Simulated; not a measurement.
**GaPO₄: density, localisation and related maps**

Input

```
crystal:
  lattice:
    - [2.625, 3.775, 0.0]
    - [-2.625, 3.775, 0.0]
    - [0.0, 0.0, 6.05]
  atoms:
    - { symbol: Ga, position: [0.0, 0.0, 0.0] }
    - { symbol: Ga, position: [0.0, 0.0, 0.5] }
    - { symbol: P, position: [0.3575, 0.3575, 0.25] }
    - { symbol: P, position: [0.6425, 0.6425, 0.75] }
    - { symbol: O, position: [0.2395, 0.2395, 0.0188] }
    - { symbol: O, position: [0.7605, 0.7605, 0.5188] }
    - { symbol: O, position: [0.2395, 0.2395, 0.4812] }
    - { symbol: O, position: [0.7605, 0.7605, 0.9812] }
    - { symbol: O, position: [0.7384, 0.2228, 0.25] }
    - { symbol: O, position: [0.2616, 0.7772, 0.75] }
    - { symbol: O, position: [0.2228, 0.7384, 0.25] }
    - { symbol: O, position: [0.7772, 0.2616, 0.75] }
scf:
  occupations: { method: fixed }
output:
  forces: true
  stress: true
  eigenvalues: true
  write_density: true
  write_potential: true
  elf: true
  volumetric_format: npy
hamiltonian:
  xc: lda
kpoints:
  mp_grid: { grid: [5, 5, 4] }
basis:
  ecutwfc: 600
relax:
  f_tol: 0.004
  max_steps: 80
  cell: { stress_tol: 0.05 }
```

Run with:

```sh
dft run input.yaml --threads 8 --pin off --max-ram 16384MiB --backend cpu --events-out ev --progress --plain --runs-dir out
```

Below, planes, directions and counts refer to the conventional cell (a = 5.15 Å, b = 7.60 Å, c = 6.13 Å, α = 90.00°, β = 90.00°, γ = 90.00°).

The fields are those of the relaxed geometry.

Space group Cmcm; a generated structure, not necessarily the stable one.

Theory: DFT LDA, scalar-relativistic, plane waves, PAW.

Core electrons are frozen (PAW), and the valence fields are smoothed inside the atomic spheres.

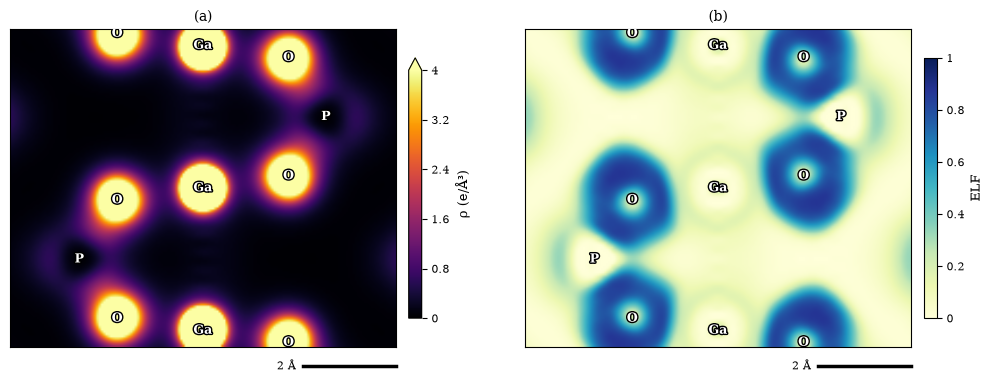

Figure 1. (a) valence electron density; (b) electron localisation function on the (100) plane of the conventional cell.

Q: What do the fields say about this system?

A: The section cuts through Ga, P and O sites.
P–O (1.51 Å): ρ at the midpoint is about 1.9 e/Å³; the ELF peaks at about 0.85 between the atoms; a polar covalent bond.
Ga–O (1.86 Å): the density is about 0.79 e/Å³ at the midpoint; the ELF peaks at about 0.85 in the valence shell of O, 0.6 Å from its nucleus, and is about 0.35 at the midpoint.
Between the atoms the lowest density in this plane is 0.01 e/Å³.
The ELF also peaks beside O, away from the bonds: lone-pair regions.

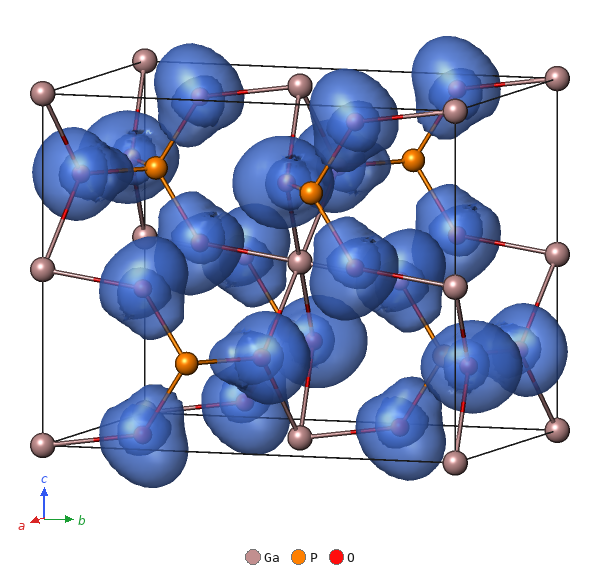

Figure 2. Isosurface of the ELF at 0.75 (blue), seen slightly off an axis. Only the valence region is drawn (cores and ρ < 0.01 e/Å³ removed). Sticks mark near contacts.

Q: Where are the electrons localised?

A: The surface consists of 16 regions on O in which the atom's valence shell and bonds are merged, counted in one cell of 24 atoms. Any copies at cell faces, edges or corners count once.

Q: Metal or insulator at this level of theory?

A: It is gapped, with a Kohn–Sham gap of 3.5 eV at the computed k-points, an upper bound to the gap of this method.

Timing: the LDA cell relaxation behind this (12 atoms in its input) took 54 s of wall time on 8 threads of Arm Neoverse N1, with a peak memory of 0.91 GiB. The host was shared, and the program was a development build.
